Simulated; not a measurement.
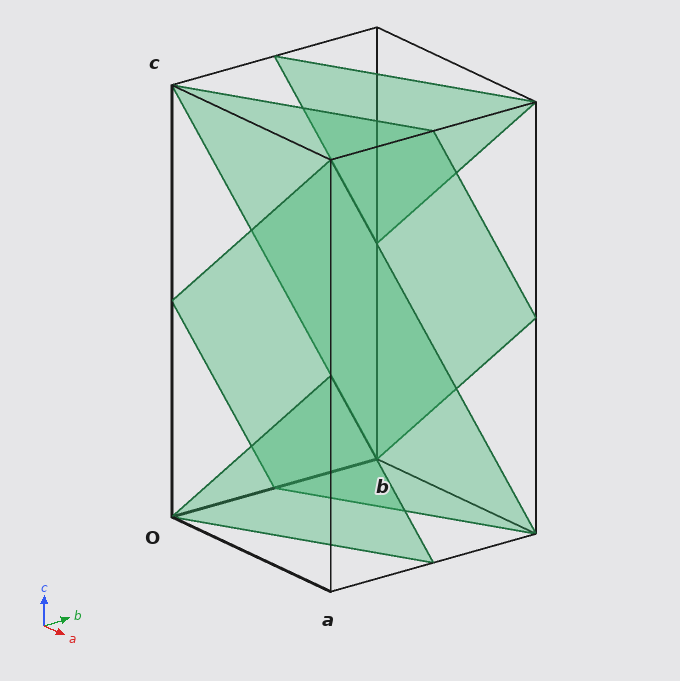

For GaAs, the input geometry of an electronic-structure calculation (not necessarily at equilibrium); the starting structure was generated, so it need not be a known form of this composition: every member of one family of equally spaced planes, hx + ky + lz = a whole number, that cuts the unit cell is shaded (one member passes through the origin O). The drawing is computed from the coordinates (standard cell, symmetry found to 0.002 Å).

a = 3.817 Å, b = 3.817 Å, c = 6.815 Å, α = 90.00°, β = 90.00°, γ = 90.00°.

### What are the Miller indices?

(1 −2 −2); the opposite sign names the same planes. The member next to the origin meets the axes a at 1, b at −1/2, c at −1/2.

### What is the spacing?

d = 1.526 Å.

The PBE single point behind this (4 atoms in its input) took 79 s on one thread of Intel Xeon Platinum 8488C (Sapphire Rapids), with a peak memory of 0.83 GiB. The host was shared, and the program was a development build.
